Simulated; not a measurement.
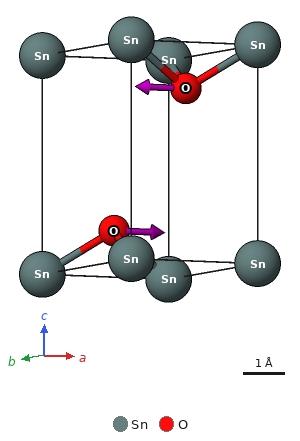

One vibrational mode of solid SnO$_{2}$ (a generated structure) at the zone centre. The purple arrows are the displacements of the atoms (eigenvector over the root of the mass), of arbitrary overall length and sign. The picture is a ball-and-stick view of the cell of the calculation, seen from a free direction.

The calculation used an electronic-structure code, DFT PBE, scalar-relativistic, plane waves, PAW.

The input:
```yaml
crystal:
  lattice:
    - [3.2279739415, 0.0, 0.0]
    - [-1.6139869707, 2.7955074361, 0.0]
    - [0.0, 0.0, 5.5218885266]
  atoms:
    - { symbol: Sn, position: [0.0, 0.0, 0.0] }
    - { symbol: O, position: [0.3333333333, 0.6666666667, 0.183204005] }
    - { symbol: O, position: [0.6666666667, 0.3333333333, 0.816795995] }
basis:
  ecutwfc: 420
kpoints:
  mp_grid: { grid: [12, 12, 6] }
hamiltonian:
  xc: pbe
scf:
  occupations: { method: fixed }
output:
  eigenvalues: true
phonons:
  method: dfpt
  dielectric: true
  rigid_motions: translations
  eigenvectors: true
  qmesh: [3, 3, 1]
  temperatures: { t_max: 1000, t_step: 100 }
  qpath:
    path:
      - [[0.0, 0.0, 0.0], [0.5, 0.0, 0.0], [0.33333333, 0.33333333, 0.0], [0.0, 0.0, 0.0], [0.0, 0.0, 0.5], [0.5, 0.0, 0.5], [0.33333333, 0.33333333, 0.5], [0.0, 0.0, 0.5]]
      - [[0.5, 0.0, 0.5], [0.5, 0.0, 0.0]]
      - [[0.33333333, 0.33333333, 0.5], [0.33333333, 0.33333333, 0.0]]
    npoints: 8
```

Launched with:
```bash
dft run input.yaml --threads 1 --pin off --max-ram 2560MiB --backend cpu --events-out ev --progress --plain --runs-dir out
```

Frequencies are those without the non-analytic (LO–TO) term.

### Describe the mode and give its frequency.

This is the E_g mode (doubly degenerate; one member of the set is drawn) at 430 cm⁻¹, optical level 2 of 4, counted from below, Raman-active by symmetry. The Sn atoms stay at rest; all motion is along a; atoms of one kind move against one another, with no net shift of their sublattice; it stretches the shortest O–Sn bonds (2.12 Å).

Limits of the set-up: layers or molecules are held without a dispersion correction, so any spacing between them is unreliable.

Run time: a run of the PBE phonon calculation behind this took 7.8 min on one thread of Arm Neoverse V2, with a peak memory of 1.3 GiB. The host was shared, so the time is rough. The program was a development build.
